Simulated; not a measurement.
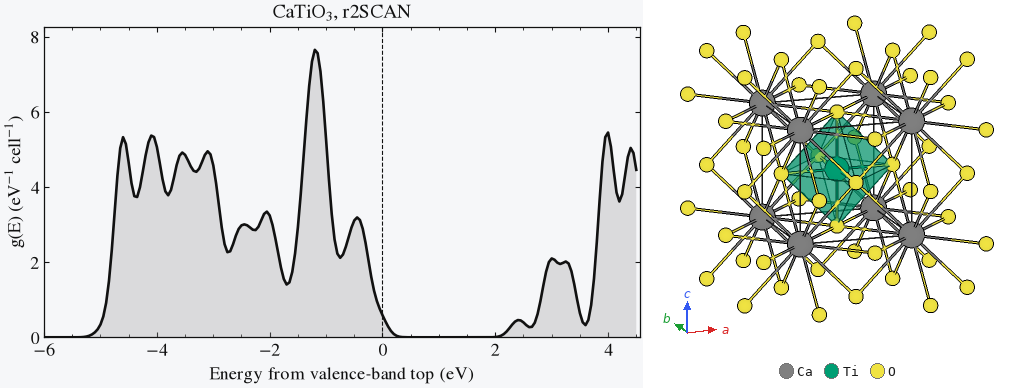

What does this figure show?

Density of states of CaTiO$_{3}$, space group Pm-3m (No. 221), 5 atoms in the cell, cubic perovskite A host type, beside the structure. Computed with an electronic-structure code: DFT, r2SCAN, plane waves, PAW, no spin polarisation, 6×6×6 k mesh, 500 eV cutoff. Energies are counted from the top of the valence band. The curve is built from the levels of the k mesh with Gaussians 0.3 eV wide, which also blur the band edges.

There is a gap; over the k points computed it is 2.32 eV (indirect; the smallest direct gap is 2.80 eV). The upper group of valence states starts about 5.0 eV under the valence-band top, with a gap beneath it; it holds about 18 electrons a cell. Within the window shown, the tallest peak of the filled states lies 1.2 eV under the valence-band top, at about 7.6 states per eV and cell.

Time and hardware: the r2SCAN single point behind this (5 atoms in its input) took 2.1 s (wall time) on 2 threads of AMD EPYC 7R13 (Zen 3). The machine was shared, and the program was a development build.
